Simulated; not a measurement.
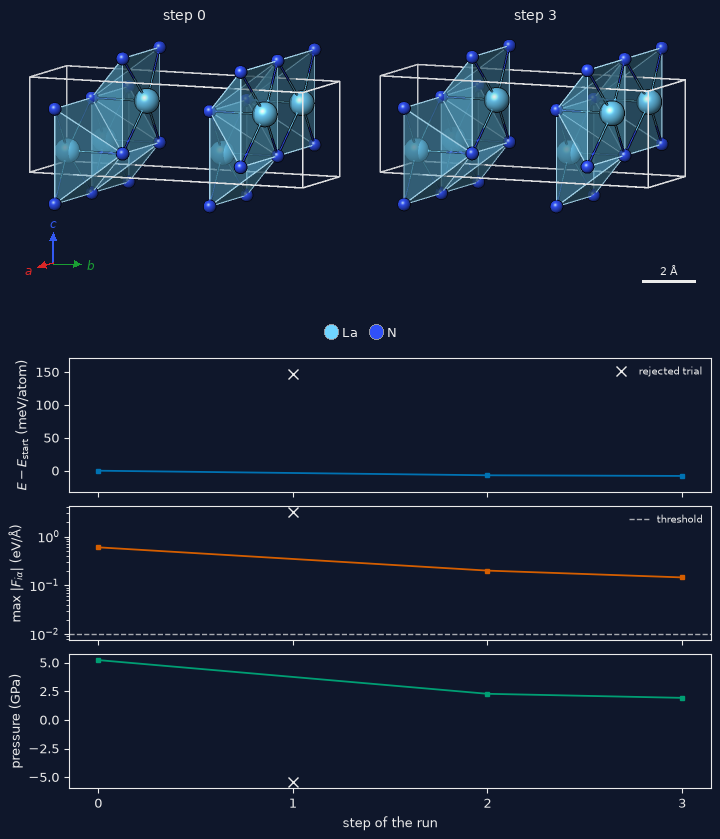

First and last geometry of a relaxation of solid LaN (built on the CrB type), with the history of the run. The picture is a polyhedral view of the conventional cell (2 times the calculation's cell), seen slightly off an axis. Lengths and directions refer to the drawn axes.

Case: volume × 0.960.

All numbers below come from an electronic-structure code, DFT PBEsol, scalar-relativistic, plane waves, PAW. Settings: plane-wave cutoff 420 eV; k-point mesh 10 × 10 × 8; occupations gaussian; smearing width 0.05 eV; no spin polarisation; cell relaxed at fixed volume; force threshold 0.01 eV/Å; at most 40 steps.

> Read the history and describe the run.

The run was cut off at its time limit before the relaxation converged, so the last structure is only a point on the way. The largest moves relative to the cell, 0.038 Å, are those of La atoms. By element the largest moves are La 0.038 Å, N 0.022 Å. The drawn cell changes at constant volume: a 3.507 → 3.528 Å (+0.6 %), b 11.282 → 11.068 Å (−1.9 %), c 3.641 → 3.689 Å (+1.3 %). Near-neighbour distances that change, for instance: La–La 3.616 → 3.513 Å, La–La 3.567 → 3.604 Å, La–N 2.539 → 2.564 Å, La–La 3.507 → 3.528 Å. The space group stays Cmcm (No. 63). After 2 accepted moves (3 points after the start) the energy has fallen by 8.0 meV per atom. Largest force component: 0.6 eV/Å at the start, 0.15 eV/Å at the end. Pressure: 5.22 GPa at the start and 1.92 GPa at the end. The line search rejected the trial step at point 1 of the run, counted from 0.

```tsv
step	E − E(0), meV/atom	largest force component, eV/Å	pressure, GPa	note
0	0.00	0.6021	5.22	
1	147.00	3.1870	-5.45	rejected
2	-6.96	0.2009	2.28	
3	-7.97	0.1457	1.92
```

The PBEsol fixed-volume relaxation behind this (4 atoms in its input) was stopped at its time limit after 27 s of wall time on 4 threads (processor not recorded). Launch command: `dft run input.yaml --threads 4 --pin off --max-ram 4096MiB --backend cpu --events-out ev --progress --plain --runs-dir out`. The program was a development build.
